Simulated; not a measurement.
**LaNi2: a changed input and its effect**

System: LaNi2 (Fd-3m, 6 atoms in the cell).
Method of run A: DFT, PBEsol, plane waves, PAW, Ueff = 6 eV on Ni d, no spin polarisation.

The structure was built on a prototype by a generator; it need not be a known phase. Text and figures count atoms from 1; the logs count them from 0 in places.

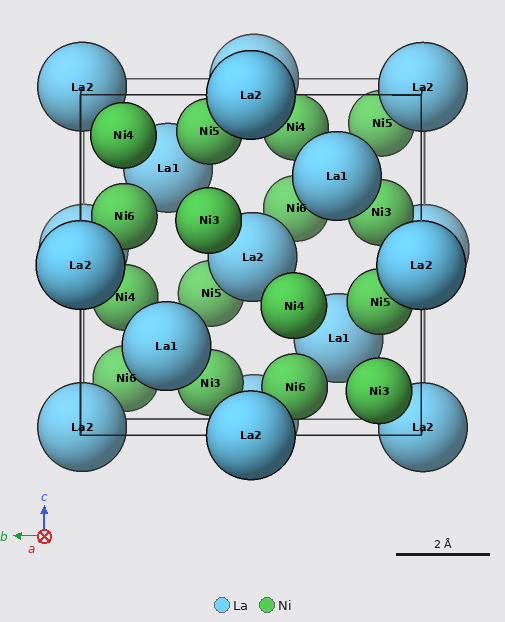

**Figure 1.** The structure as given in the input (spheres-only view of the cell 4 times as large as that of the calculation, set on its symmetry axes, seen at an oblique angle; atoms are numbered from 1 in the order of the input). An atom can appear more than once, as a periodic image.

The input, run A:
```yaml
crystal:
  lattice:
    - [0.0, 3.66814566, 3.66814566]
    - [3.66814566, 0.0, 3.66814566]
    - [3.66814566, 3.66814566, 0.0]
  atoms:
    - { symbol: La, position: [0.75, 0.75, 0.75] }
    - { symbol: La, position: [0.5, 0.5, 0.5] }
    - { symbol: Ni, position: [0.125, 0.125, 0.125] }
    - { symbol: Ni, position: [0.625, 0.125, 0.125] }
    - { symbol: Ni, position: [0.125, 0.625, 0.125] }
    - { symbol: Ni, position: [0.125, 0.125, 0.625] }
basis:
  ecutwfc: 420
kpoints:
  mp_grid: { grid: [8, 8, 8] }
hamiltonian:
  xc: pbesol
  hubbard: { sites: [{ species: Ni, l: d, u_eff: 6.0 }], double_counting: fll }
scf:
  occupations: { method: gaussian, width: 0.05 }
output:
  forces: true
  eigenvalues: true
  stress: true
relax:
  adjacent_minimum: "off"
  f_tol: 0.1
  max_steps: 80
  cell: { stress_tol: 0.05 }
  max_displacement: 0.5
```

Command:
```bash
dft run input.yaml --threads 8 --pin off --max-ram 14336MiB --backend cpu --events-out ev --progress --plain --runs-dir out
```

Hardware: 8 threads of Intel Xeon (Granite Rapids), 32 GiB of memory available, shared host.

Output, shortened to warnings, some set-up lines, iterations and results (run A):
```
Basis set: ecut = 420 eV, 1917 PW (Γ), exchange–correlation on 72×72×72 points (8 copies of the dense FFT grid, shifted against one another)
Symmetry: 48 space group operations
k-points: 29 of 512
Initial density: superposition of atomic densities (chi_scale 0.1, normalization cell, long waves kept (reshape's long-wave potential 0.00 eV rms))
[...]
SCF iter   1: F=—  HF=-35531.490275 eV  |F-HF|=—  |Δ(HF+E_count)|=         —  Δρ=2.10e-2  dr2=1.63e-1  ethr=1.84e-4  ⟨swp⟩=1.9  Hψ=9394  notcnv=0
SCF iter   2: F=—  HF=-35532.791086 eV  |F-HF|=—  |Δ(HF+E_count)|=    1.30e0  Δρ=5.36e-2  dr2=2.24e0  ethr=1.74e-4  ⟨swp⟩=3.0  Hψ=3579  notcnv=0
SCF iter   3: F=—  HF=-35533.155528 eV  |F-HF|=—  |Δ(HF+E_count)|=   3.64e-1  Δρ=2.46e-2  dr2=2.56e-1  ethr=1.74e-4  ⟨swp⟩=3.7  Hψ=3573  notcnv=0  defer=154
SCF iter   4: F=—  HF=-35533.075113 eV  |F-HF|=—  |Δ(HF+E_count)|=   8.04e-2  Δρ=1.35e-2  dr2=1.74e-1  ethr=1.74e-4  ⟨swp⟩=3.0  Hψ=3084  notcnv=0  defer=154
SCF iter   5: F=—  HF=-35533.064748 eV  |F-HF|=—  |Δ(HF+E_count)|=   1.04e-2  Δρ=6.69e-3  dr2=4.26e-2  ethr=1.74e-4  ⟨swp⟩=2.1  Hψ=2047  notcnv=0  defer=150
[... 27 lines ...]
SCF iter   5: F=—  HF=-35533.078989 eV  |F-HF|=—  |Δ(HF+E_count)|=   1.76e-8  Δρ=2.90e-6  dr2=5.94e-9  ethr=2.63e-11  ⟨swp⟩=2.0  Hψ=2944  notcnv=0
SCF iter   6: F=—  HF=-35533.078989 eV  |F-HF|=—  |Δ(HF+E_count)|=  3.93e-10  Δρ=4.72e-7  dr2=2.43e-10  ethr=6.31e-12  ⟨swp⟩=1.2  Hψ=1708  notcnv=0
SCF iter   7: F=-35533.078989 eV  HF=-35533.078989 eV  |F-HF|=7.28e-12  |Δ(HF+E_count)|=  1.46e-11  Δρ=6.79e-8  dr2=5.30e-12  ethr=1.00e-12  ⟨swp⟩=5.3  Hψ=7013  notcnv=0
SCF 4 converged in 7 iterations: F = -35533.078989 eV  dr2 = 5.30e-12
relax step   4: F+E_penalty+E_count = -35533.07898911 eV  Δ(F+E_penalty+E_count) = +4.464e-4 eV  max|allowed force component| = 1.783e-17 eV/Å  Δτ_max = 0.0000 Å  P = +0.006 …
basis re-selected at this cell: Δ(F+E_penalty+E_count) = +4.464e-4 eV, ΔP = +0.006 GPa vs the last step (what re-selecting the basis moved, of the pressure what is left beyond the Pulay correction that the steps carried, after the strain that the cell walked since its last selection, with what the …
SCF converged after 7 iterations
Free energy (F): -35533.078989 eV
Harris-Foulkes:  -35533.078989 eV  (|F-HF|=7.28e-12)
Internal energy: -35533.072007 eV  (E = F + TS)
E sigma→0 (E₀):  -35533.075498 eV
Entropy (-TS):   -0.006982 eV (-1.164 meV/atom)
Fermi energy:    16.534220 eV
--- Per-component energies (eV) ---
  E_band       = -1167.921472
  E_kinetic    = 1546.079832
  E_local      = -17938.293952  (includes V_loc(G=0)·N_el)
  E_nonlocal   = 2784.382468
  E_hartree    = 7778.543471
  E_xc         = -616.764475
  E_vxc        = -734.716238  (∫ρ·V_xc dr)
  E_hubbard    = 10.305576  (on-site DFT+U / exact-exchange correction)
  E_vhub       = -87.933920  (the Hubbard potential's part of the band-sum identity)
  E_paw        = -17076.361413  (= ΣΔE_a)
  E_vpaw       = -2294.528231  (= ΣTr[D̂ρ^β])
  E_aug_tail   = 0.001824  (compensation charges beyond the density's cutoff)
  E_ewald      = -12022.093512
  E_core_change = 1.128174  (= ΣΔE_core)
  E_smearing   = -0.006982  (= −TS)
  E_closure    = 0.000000  (closes the sum)
  Σ components = -35533.078989   (vs F -35533.078989, Δ=0.00e0)
--- Forces (eV/Å), atoms counted from 1 ---
  atom   1  La    -0.00000000     0.00000000     0.00000000
  atom   2  La     0.00000000    -0.00000000    -0.00000000
  atom   3  Ni     0.00000000    -0.00000000    -0.00000000
  atom   4  Ni     0.00000000     0.00000000    -0.00000000
  atom   5  Ni     0.00000000    -0.00000000    -0.00000000
  atom   6  Ni     0.00000000    -0.00000000     0.00000000
  max |Σ_I F_I| component: 5.78e-19 eV/Å
--- Stress (GPa, compression-positive) ---
        0.005827       0.000000       0.000000
       -0.000000       0.005827       0.000000
        0.000000       0.000000       0.005827
  P = ⅓ Tr σ = 0.0058 GPa (0.058 kbar)
Occupation matrices written to [file]
--- Relaxed structure (3 steps of the walk, 3 accepted, 1 SCFs on fresh bases) ---
  F+E_penalty+E_count = -35533.07898911 eV   max|allowed force component| = 1.783e-17 eV/Å   (the final SCF, on the basis selected at the relaxed cell)
[...]
```

The input of run B differs as follows (lines with − go, lines with + come):
```diff
-  hubbard: { sites: [{ species: Ni, l: d, u_eff: 6.0 }], double_counting: fll }
+  write_density: true
+  write_potential: true
+  elf: true
+  volumetric_format: npy
-  f_tol: 0.1
+  f_tol: 0.005
-  max_displacement: 0.5
```

What does this change do to the results?

The total energies belong to different models, so their difference says nothing on which is more stable or more accurate. The volume per atom goes from 16.06 to 15.76 Å³. The SCF takes 32 iterations over all geometry steps against 29. The two runs start from different initial densities, which also moves the count.

Output, shortened to warnings, some set-up lines, iterations and results (run B):
```
Basis set: ecut = 420 eV, 1917 PW (Γ), exchange–correlation on 72×72×72 points (8 copies of the dense FFT grid, shifted against one another)
Symmetry: 48 space group operations
k-points: 29 of 512
Initial density: superposition of atomic densities (neutral atoms: chi_scale 0, normalization atom), corrected by the library's trained network
[...]
SCF iter   1: F=—  HF=-35544.378241 eV  |F-HF|=—  |Δ(HF+E_count)|=         —  Δρ=2.66e-2  dr2=4.70e-1  ethr=1.77e-3  ⟨swp⟩=7.4  Hψ=7377  notcnv=0  defer=3
SCF iter   2: F=—  HF=-35544.338726 eV  |F-HF|=—  |Δ(HF+E_count)|=   3.95e-2  Δρ=7.02e-3  dr2=3.32e-2  ethr=5.00e-4  ⟨swp⟩=2.0  Hψ=2973  notcnv=0  defer=142
SCF iter   3: F=—  HF=-35544.335697 eV  |F-HF|=—  |Δ(HF+E_count)|=   3.03e-3  Δρ=1.60e-3  dr2=1.80e-3  ethr=3.53e-5  ⟨swp⟩=1.8  Hψ=1945  notcnv=0  defer=152
SCF iter   4: F=—  HF=-35544.335366 eV  |F-HF|=—  |Δ(HF+E_count)|=   3.31e-4  Δρ=3.52e-4  dr2=1.06e-4  ethr=1.92e-6  ⟨swp⟩=2.0  Hψ=2514  notcnv=0  defer=152
SCF iter   5: F=—  HF=-35544.335372 eV  |F-HF|=—  |Δ(HF+E_count)|=   5.63e-6  Δρ=9.56e-5  dr2=6.59e-6  ethr=1.13e-7  ⟨swp⟩=2.0  Hψ=2412  notcnv=0  defer=152
[... 32 lines ...]
SCF iter   4: F=—  HF=-35544.395421 eV  |F-HF|=—  |Δ(HF+E_count)|=   1.17e-8  Δρ=2.40e-6  dr2=7.49e-10  ethr=2.07e-11  ⟨swp⟩=2.0  Hψ=2731  notcnv=0
SCF iter   5: F=—  HF=-35544.395421 eV  |F-HF|=—  |Δ(HF+E_count)|=   1.24e-9  Δρ=7.80e-7  dr2=1.00e-10  ethr=1.00e-12  ⟨swp⟩=2.1  Hψ=2674  notcnv=0
SCF iter   6: F=-35544.395421 eV  HF=-35544.395421 eV  |F-HF|=7.28e-12  |Δ(HF+E_count)|=  8.73e-11  Δρ=1.65e-7  dr2=6.08e-12  ethr=1.00e-12  ⟨swp⟩=8.6  Hψ=9051  notcnv=0
SCF 5 converged in 6 iterations: F = -35544.395421 eV  dr2 = 6.08e-12
relax step   5: F+E_penalty+E_count = -35544.39542108 eV  Δ(F+E_penalty+E_count) = +6.518e-4 eV  max|allowed force component| = 1.503e-17 eV/Å  Δτ_max = 0.0000 Å  P = +0.006 …
basis re-selected at this cell: Δ(F+E_penalty+E_count) = +6.518e-4 eV, ΔP = +0.007 GPa vs the last step (what re-selecting the basis moved, of the pressure what is left beyond the Pulay correction that the steps carried, after the strain that the cell walked since its last selection, with what the …
SCF converged after 6 iterations
Free energy (F): -35544.395421 eV
Harris-Foulkes:  -35544.395421 eV  (|F-HF|=7.28e-12)
Internal energy: -35544.388003 eV  (E = F + TS)
E sigma→0 (E₀):  -35544.391712 eV
Entropy (-TS):   -0.007418 eV (-1.236 meV/atom)
Fermi energy:    17.248399 eV
--- Per-component energies (eV) ---
  E_band       = -1144.340405
  E_kinetic    = 1533.523072
  E_local      = -17676.610214  (includes V_loc(G=0)·N_el)
  E_nonlocal   = 2745.555888
  E_hartree    = 7614.165194
  E_xc         = -619.701890
  E_vxc        = -738.636758  (∫ρ·V_xc dr)
  E_paw        = -17044.534749  (= ΣΔE_a)
  E_vpaw       = -2236.504454  (= ΣTr[D̂ρ^β])
  E_aug_tail   = 0.002019  (compensation charges beyond the density's cutoff)
  E_ewald      = -12097.915497
  E_core_change = 1.128174  (= ΣΔE_core)
  E_smearing   = -0.007418  (= −TS)
  E_closure    = -0.000000  (closes the sum)
  Σ components = -35544.395421   (vs F -35544.395421, Δ=0.00e0)
--- Forces (eV/Å), atoms counted from 1 ---
  atom   1  La     0.00000000     0.00000000     0.00000000
  atom   2  La    -0.00000000    -0.00000000    -0.00000000
  atom   3  Ni     0.00000000    -0.00000000    -0.00000000
  atom   4  Ni    -0.00000000     0.00000000    -0.00000000
  atom   5  Ni    -0.00000000    -0.00000000     0.00000000
  atom   6  Ni    -0.00000000     0.00000000     0.00000000
  max |Σ_I F_I| component: 7.23e-20 eV/Å
--- Stress (GPa, compression-positive) ---
        0.005712       0.000000       0.000000
        0.000000       0.005712       0.000000
        0.000000       0.000000       0.005712
  P = ⅓ Tr σ = 0.0057 GPa (0.057 kbar)
--- Relaxed structure (4 steps of the walk, 4 accepted, 1 SCFs on fresh bases) ---
  F+E_penalty+E_count = -35544.39542108 eV   max|allowed force component| = 1.503e-17 eV/Å   (the final SCF, on the basis selected at the relaxed cell)
  cell:  # Å, volume = 94.5654 Å³
    - [4.076297626316472e-34, 3.6160469127267842, 3.6160469127267842]
    - [3.6160469127267842, 2.0063027379526383e-34, 3.6160469127267842]
[...]
```

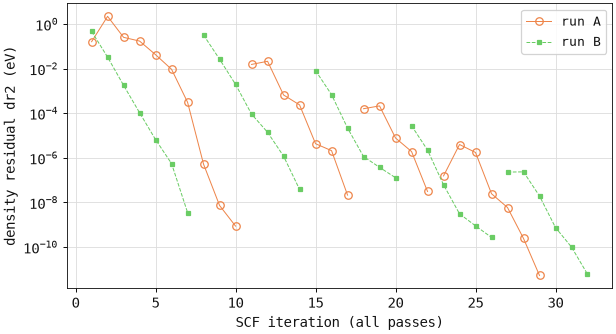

**Figure 2.** Convergence of the two runs: density residual dr2 against the SCF iteration. A break in a curve parts two SCF passes. Run A takes 29 iterations in all, and run B takes 32.

The two runs side by side:

| quantity | run A | run B |
| --- | --- | --- |
| outcome | converged | converged |
| free energy per atom (eV) | −5922.1798 | −5924.0659 |
| energy per atom, smearing taken to zero (eV) | −5922.1792 | −5924.0653 |
| gap on the mesh (eV) | 0.00 | 0.00 |
| pressure (GPa) | 0.01 | 0.01 |
| volume per atom (Å³) | 16.06 | 15.76 |
| largest force (eV/Å) | 0.000 | 0.000 |
| SCF iterations | 29 | 32 |
| irreducible k-points | 29 | 29 |
| wall time (shared host) | 5.2 s | 4.8 s |

For both runs: The run has no spin polarisation, so a magnetic state may lie lower.
